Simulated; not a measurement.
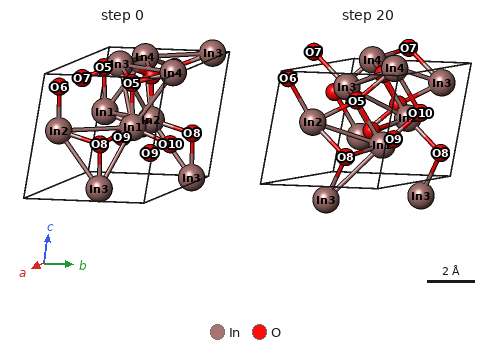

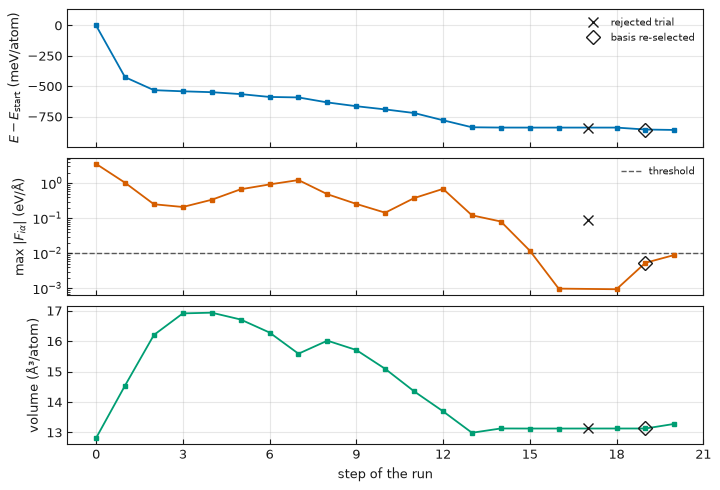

First and last geometry of a relaxation of crystalline In$_{2}$O$_{3}$ (built on the Al2S3-9 type type), with the history of the run. A ball-and-stick model of the conventional cell (2 times the calculation's cell), seen slightly off an axis. Lengths and directions refer to the drawn axes.

The calculation used an electronic-structure code, DFT, PBEsol, plane waves, PAW.

Input
```yaml
crystal:
  lattice:
    - [4.71514741, -2.70668362, 0.0]
    - [4.71514741, 2.70668362, 0.0]
    - [-3.07093736, 0.0, 5.02128452]
  atoms:
    - { symbol: In, position: [0.98821082, 0.1805845, 0.50364539] }
    - { symbol: In, position: [0.67441087, 0.80992482, 0.49022485] }
    - { symbol: In, position: [0.1805845, 0.98821082, 0.00364539] }
    - { symbol: In, position: [0.80992482, 0.67441087, 0.99022485] }
    - { symbol: O, position: [0.11983212, 0.29715332, 0.8860467] }
    - { symbol: O, position: [0.8004175, 0.95691557, 0.87375396] }
    - { symbol: O, position: [0.45431897, 0.63520551, 0.8713731] }
    - { symbol: O, position: [0.29715332, 0.11983212, 0.3860467] }
    - { symbol: O, position: [0.95691557, 0.8004175, 0.37375396] }
    - { symbol: O, position: [0.63520551, 0.45431897, 0.3713731] }
kpoints:
  mp_grid: { grid: [6, 6, 4] }
hamiltonian:
  xc: pbesol
scf:
  occupations: { method: fermi_dirac, width: 0.03 }
relax:
  f_tol: 0.01
  cell: {}
  max_steps: 120
```

Run as
```bash
dft run input.yaml --threads 4 --pin off --max-ram 4608MiB --backend cpu --events-out ev --progress --plain --runs-dir out
```

### Read the history and describe the run.

The run was cut off at its time limit before the relaxation converged, so the last structure is only a point on the way. The energy falls by 859 meV per atom in 18 accepted moves (20 points after the start). Largest force component: 3.6 eV/Å at the start, 0.0089 eV/Å at the end. The pressure goes from 57.39 to 0.57 GPa. The line search rejected the trial step at point 17 of the run, counted from 0. At 1 point the geometry stayed and the basis and grid were re-selected for the new cell (energy shift of 15.9 meV per atom at most each time). The largest moves relative to the cell, 1.30 Å, are those of O7 and O10. O10 goes in a general direction near [0 1 2]. Largest moves by element: O 1.30 Å, In 1.00 Å. The volume changes by +3.6 %, with a 9.430 → 10.654 Å (+13.0 %), b 5.413 → 5.268 Å (−2.7 %), c 5.886 → 5.457 Å (−7.3 %), β 121.4° → 119.9°. Some distances before and after: In1–O7 4.438 → 2.157 Å, In2–O5 3.775 → 2.157 Å, In1–O6 3.164 → 2.187 Å, In2–O7 3.110 → 2.235 Å. Bond angles that change, for instance: In1–O8–In2 114.6° → 95.6°, In3–O7–In4 109.4° → 95.6°, In3–O6–In4 112.5° → 122.2°. The space group (tolerance 0.01 Å) goes from Cc (No. 9) to C2/c (No. 15). The run took 5.8 min on 4 threads of Intel(R) Xeon(R) Processor @ 2.50GHz (Skylake/Cascade Lake) (shared host), peak memory 0.64 GiB.
